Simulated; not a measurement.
System: CeO₂, space group Fm-3m (No. 225) (one of a set of cubic test structures, which need not be the stable phase).

One of the inputs:
```
crystal:
  lattice:
    - [0.0, 2.711677300275, 2.711677300275]
    - [2.711677300275, 0.0, 2.711677300275]
    - [2.711677300275, 2.711677300275, 0.0]
  atoms:
    - { symbol: Ce, position: [0.0, 0.0, 0.0] }
    - { symbol: O, position: [0.25, 0.25, 0.25] }
    - { symbol: O, position: [0.75, 0.75, 0.75] }
kpoints:
  mp_grid: { grid: [4, 4, 4] }
hamiltonian:
  xc: hse06
  pseudopotentials: { kind: paw }
scf:
  occupations: { method: fermi_dirac, width: 0.05 }
  convergence: { dr2_threshold: "1e-10 eV" }
  exx: { energy_threshold: "3e-8 eV" }
output:
  forces: true
  stress: true
  eigenvalues: true
```

Launched with:
```bash
dft run input.yaml --threads 2
```

How it was computed, with a development build: equation of state of a cubic crystal from periodic Kohn-Sham density functional theory without spin, third-order Birch-Murnaghan fit to the free energies; pressure corrected for the finite basis. Level: HSE06.

- structure type: fluorite
- atoms in cell: 3
- space group number: 225
- lattice centring: face-centred primitive
- k mesh: 4×4×4
- occupation method: Fermi–Dirac
- occupation width: 0.05 eV
- wave cutoff: 420 eV
- datasets: soft-1 PAW
- density tolerance: 1e-10 eV
- bands: 16
- density cutoff ratio: 4
- search for lower states: default
- exchange singularity: Wigner-Seitz

Describe the result: the energy above the lowest point and pressure against volume. The volume takes the values 12.48, 12.89, 13.29, 13.70, 14.11 Å³/atom.

A third-order Birch–Murnaghan fit gives V0 = 13.08 Å³/atom, B0 = 208 GPa and B′ = 4.2. The energy above the lowest point is 17.7 meV/atom at volume 12.48 Å³/atom and 43.7 meV/atom at 14.11 Å³/atom; the lowest computed point is at volume 12.89 Å³/atom (0.0 meV/atom), and no other minimum shows. The pressure falls from 10.9 GPa at volume 12.48 Å³/atom to −13.3 GPa at 14.11 Å³/atom, and changes sign near 13.09 Å³/atom.

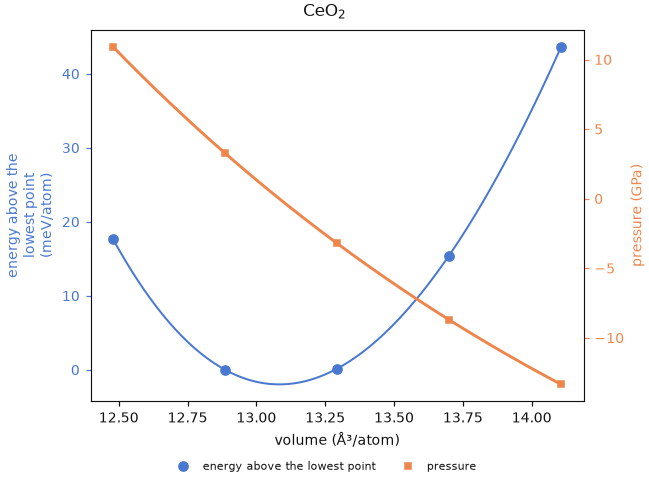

Limits of the calculation: modest k-mesh, values are not fully converged in k.
